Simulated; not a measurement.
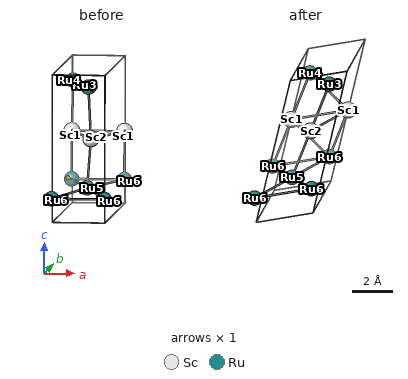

The structure of crystalline ScRu₂ (a generated structure, set up in P1) (coarse preliminary run) before (left) and after (right) a relaxation, at one scale. The orange arrows give the displacements (the part carried along by the change of the cell is left out), at their true length.

Style: ball-and-stick. Shown: the cell of the calculation, slightly off an axis.

Level of theory: DFT PBE, scalar-relativistic, plane waves, PAW. (plane-wave cutoff 420 eV; k-point mesh 8 × 4 × 4; occupations gaussian; smearing width 0.2 eV; no spin polarisation; cell and atoms relaxed; force threshold 0.025 eV/Å; at most 60 steps)

Question: What changed between the two?

Answer: The energy falls by 4.299 eV per cell of the calculation in 20 accepted moves (24 points after the start). Largest force component: 2.1 eV/Å at the start, 0.001 eV/Å at the end. The pressure goes from 1.26 to −0.02 GPa. The line search rejected the trial steps at points 6, 15 of the run, counted from 0. The SCF was repeated twice at an unchanged geometry on a basis and grid sized afresh for the cell, which shifted the energy by 99.5 meV per cell of the calculation at most. The largest move relative to the cell is that of Ru3, 0.85 Å along [1 −1 0]. By element the largest moves are Ru 0.85 Å, Sc 0.14 Å. The volume changes by −4.9 %, with a 2.732 → 3.026 Å (+10.7 %), b 4.742 → 4.778 Å (+0.8 %), c 7.662 → 7.455 Å (−2.7 %), α 89.7° → 74.8°, β 88.1° → 66.1°, γ 89.2° → 90.0°. Some distances before and after: Sc2–Ru3 3.859 → 2.706 Å, Ru4–Ru5 3.766 → 2.644 Å, Ru3–Ru6 3.719 → 2.644 Å, Ru3–Ru6 (another image) 3.680 → 2.644 Å. New near contacts form, among them: Ru3–Ru6 (3.68 → 2.64 Å), Ru3–Ru6 (3.72 → 2.64 Å), Ru4–Ru5 (3.72 → 2.64 Å), Ru4–Ru5 (3.77 → 2.64 Å). The space group (tolerance 0.01 Å) goes from P1 (No. 1) to C2/m (No. 12).

Time and hardware: the PBE cell relaxation behind this (6 atoms in its input) took 8.3 min of wall time on one thread of Intel Xeon Platinum 8488C (Sapphire Rapids), with a peak memory of 0.59 GiB. Launch command: `dft run input.yaml --threads 1 --pin off --max-ram 2560MiB --backend cpu --events-out ev --progress --plain --runs-dir out`. The host was shared with other jobs. The program was a development build.
